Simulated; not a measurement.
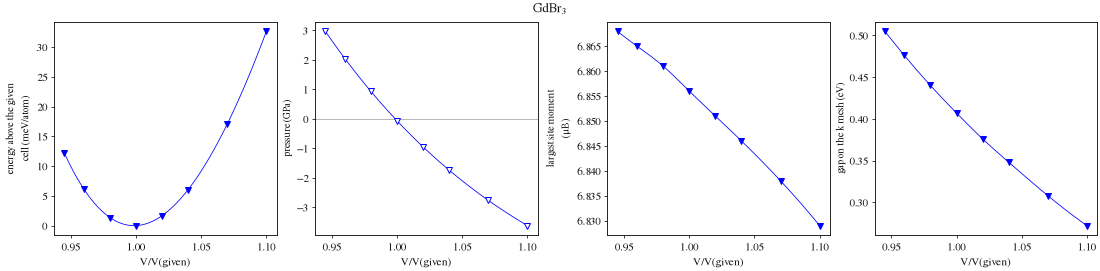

Computed with an electronic-structure code: plane-wave density functional theory, PAW datasets, Gaussian smearing 0.05 eV: equation of state, the given cell scaled in volume with shape and atoms relaxed at each volume (as far as symmetry leaves them free); third-order Birch-Murnaghan fit. Level: PBE, collinear spin. The state reached is ferromagnetic.

- PAW set: soft_2
- wave cutoff: 420 eV
- k mesh: 10×10×10
- symmetry use: detected

Cell as given: a = 5.273 Å, b = 5.273 Å, c = 5.273 Å, α = 60.00°, β = 60.00°, γ = 60.00°; 4 atoms.

Figure. Energy above the given cell, pressure, largest site moment and gap on the k mesh against V/V(given) for GdBr₃, space group Fm-3m (No. 225) (cell built by us, not taken from a database).

V(given) is 25.92 Å³/atom.

A third-order Birch–Murnaghan fit gives V0 = 25.88 Å³/atom, B0 = 47.2 GPa and B′ = 4.8. The energy above the given cell is 12.21 meV/atom at V/V(given) 0.945 and 32.64 meV/atom at 1.100; the lowest computed point is at V/V(given) 1.000 (0.00 meV/atom), in a single well. The pressure falls from 2.971 GPa at V/V(given) 0.945 to −3.624 GPa at 1.100, and changes sign near 0.999. The largest site moment falls from 6.868 μB at V/V(given) 0.945 to 6.829 μB at 1.100. The gap on the k mesh stays open and runs from 0.505 eV at V/V(given) 0.945 to 0.272 eV at 1.100.

Keep in mind: not tested for a lower state; the elastic constants find this structure unstable.

One of the inputs:
```
crystal:
  lattice:
    - [0.0, 3.7533285837, 3.7533285837]
    - [3.7533285837, 0.0, 3.7533285837]
    - [3.7533285837, 3.7533285837, 0.0]
  atoms:
    - { symbol: Gd, position: [0.0, 0.0, 0.0], spin: 7.54 }
    - { symbol: Br, position: [0.5, 0.5, 0.5] }
    - { symbol: Br, position: [0.25, 0.25, 0.25] }
    - { symbol: Br, position: [0.75, 0.75, 0.75] }
basis:
  ecutwfc: 420
  ecutrho_ratio: 4
kpoints:
  mp_grid: { grid: [10, 10, 10] }
hamiltonian:
  xc: pbe
scf:
  occupations: { method: gaussian, width: 0.05 }
output:
  forces: true
  stress: true
  eigenvalues: true
  populations: true
magnetization:
  spin_polarized: true
```

Launched with:
```bash
dft run input.yaml --threads 2 --pin off --max-ram 2662MiB --backend cpu --events-out ev --progress --plain --runs-dir out
```

Cost: 8 of the runs behind this (inputs of 4 atoms) took 15 to 44 s of wall time each (median 17 s), on 2 threads of Arm Neoverse V1. The hosts were shared with other jobs. The program was a development build.
